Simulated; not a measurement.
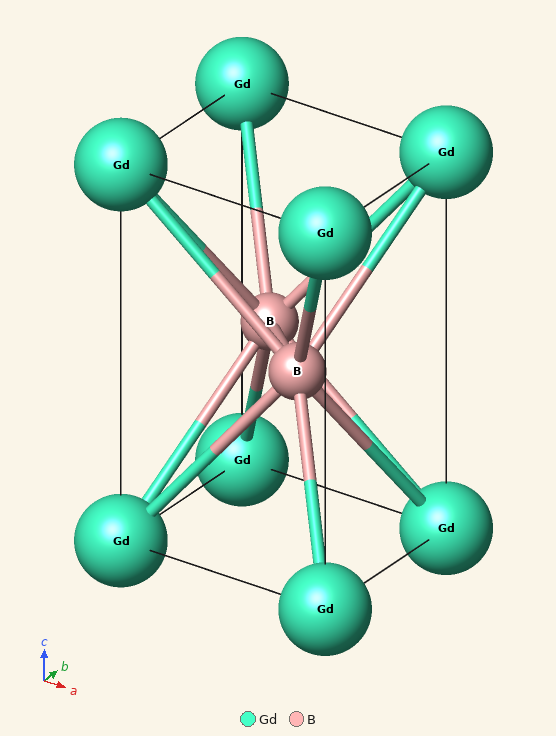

Ball-and-stick representation of a periodic structure, projected slightly off an axis. The box is the unit cell; atoms on or close to its faces, edges and corners are drawn wherever they repeat.

Edges and angles: a = 3.295 Å, b = 3.266 Å, c = 3.951 Å, α = 90.00°, β = 90.00°, γ = 119.14°.

Q: What composition does the cell have?

A: GdB2. The cell holds 1 Gd, 2 B, counting shared atoms by their share.

Q: Name the symmetric structure of which this is a distorted version.

A: Strictly the space group is P2/m (No. 10, within 0.01 Å). It is a distorted form of a primitive hexagonal structure, space group P6/mmm (No. 191) within 0.25 Å: AlB₂ type.

It goes back to a structure type known for this compound. The cell was then strained or its atoms displaced on purpose. It went into a calculation with the program.

Timing: the PBE single point behind this (3 atoms in its input) took 32 s on 2 threads of Intel Xeon Platinum 8259CL (Skylake/Cascade Lake), with a peak memory of 0.83 GiB. The host was shared, and the program was a development build.
